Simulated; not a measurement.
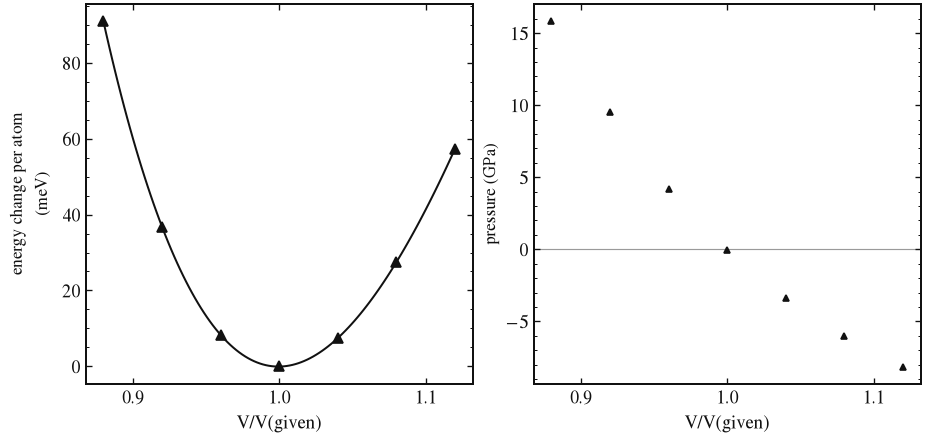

The plot gives the computed energy change per atom and pressure against V/V(given) for Co, space group Fd-3m (No. 227).

Cell as given: a = 3.621 Å, b = 3.621 Å, c = 3.621 Å, α = 60.00°, β = 60.00°, γ = 60.00°; 2 atoms.

Computed with an electronic-structure code: plane-wave DFT, scalar-relativistic PAW made under PBE with cores redone for the functional, no dispersion; the given relaxed cell is scaled uniformly, energy at zero smearing counts from the unscaled cell, pressure at the given Fermi-Dirac smearing is positive in compression. Level: revPBE, spin-polarised. The state reached is ferromagnetic.

```
       setting     value
   wave cutoff    420 eV
smearing width   0.05 eV
        k mesh  12×12×12
```

V(given) is 16.79 Å³/atom.

Q: What equilibrium volume and bulk modulus follow from the curve?

A: A third-order Birch–Murnaghan fit gives V0 = 16.78 Å³/atom, B0 = 94.5 GPa and B′ = 4.9.

Q: Read off the course of the pressure.

A: It falls from 15.82 GPa at V/V(given) 0.88 to −8.14 GPa at 1.12, and changes sign near 1.00.

Caveats: search for a lower magnetic state is off.

Cost: 7 timed runs behind this (revPBE equation of state; inputs of 2 atoms) took 2 to 2.6 s of wall time each (median 2.3 s), on 2 threads of Intel Xeon 6975P-C (Granite Rapids). The hosts were shared with other jobs. The program was a development build.
